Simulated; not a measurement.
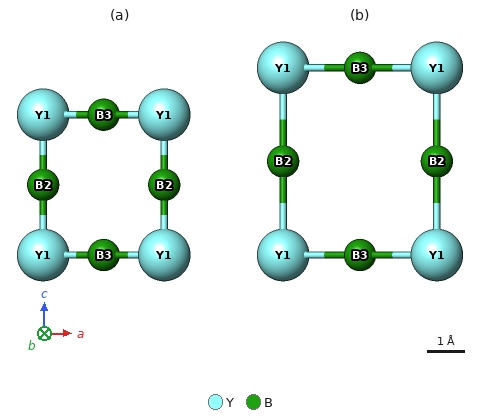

The structure of solid YB₄ (a generated structure, set up in P6/mmm) (coarse preliminary run) before (left) and after (right) a relaxation, at one scale.

Style: ball-and-stick. Shown: the cell of the calculation, along the b axis.

All numbers below come from DFT PBE, scalar-relativistic, plane waves, PAW. Set-up: plane-wave cutoff 420 eV; k-point mesh 6 × 6 × 4; occupations gaussian; smearing width 0.1 eV; no spin polarisation; cell and atoms relaxed; force threshold 0.04 eV/Å; at most 70 steps.

Q: Summarise the run.

A: The energy falls by 1827 meV per atom in 9 accepted moves (11 points after the start). All forces vanish by symmetry, so only the cell relaxes. The pressure goes from 97.31 to −0.09 GPa. The SCF was repeated twice at an unchanged geometry on a basis and grid sized afresh for the cell, which shifted the energy by 67.9 meV per atom at most. No atom moves by more than 0.005 Å relative to the cell. The volume changes by +114.9 %, with a = b 3.798 → 4.820 Å (+26.9 %), c 3.811 → 5.084 Å (+33.4 %). Some distances before and after: B–Y 1.905 → 2.542 Å, B–Y 1.899 → 2.410 Å, B–B 1.899 → 2.410 Å. The space group stays P6/mmm (No. 191).

Limits of the set-up: the k-point mesh may be coarse for a cell with partly filled bands.

Timing: the PBE cell relaxation behind this (5 atoms in its input) needed 49 s (wall time) on one thread of Intel Xeon at 2.5 GHz (Skylake/Cascade Lake), with a peak memory of 0.4 GiB. The command was `dft run input.yaml --threads 1 --pin off --max-ram 2560MiB --backend cpu --events-out ev --progress --plain --runs-dir out`. The host was shared, so the time is rough. The program was a development build.
